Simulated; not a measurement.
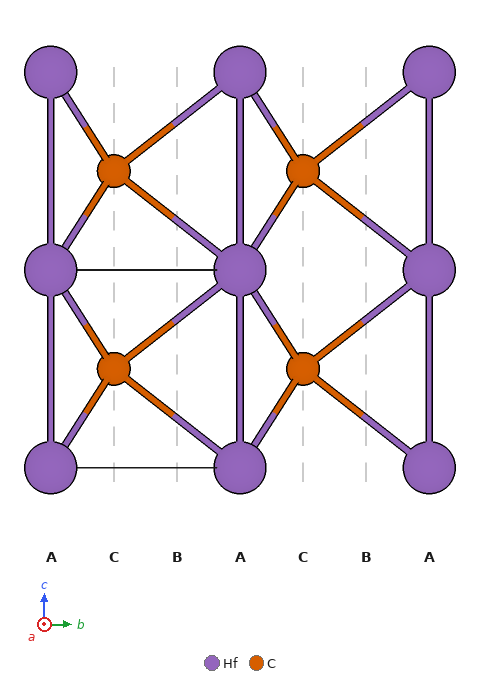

Projection along an edge of the hexagonal mesh, stacking direction c upwards. The dashed lines mark the three columns A (0, 0), B (1/3, 2/3) and C (2/3, 1/3). The sequence starts with the first layer at or above the cell's origin.

System HfC; source of the atomic positions: coordinates from a relaxation at fixed volume with the program, DFT PBEsol, scalar-relativistic, plane waves, PAW; the starting structure was generated, so it need not be a known form of this composition.

Q: List the layers of one repeat.

A: Hf(A) – C(C) (two layers in 2.85 Å).

The PBEsol fixed-volume relaxation behind this (2 atoms in its input) took 11 s of wall time on 4 threads (processor not recorded). The program was a development build.
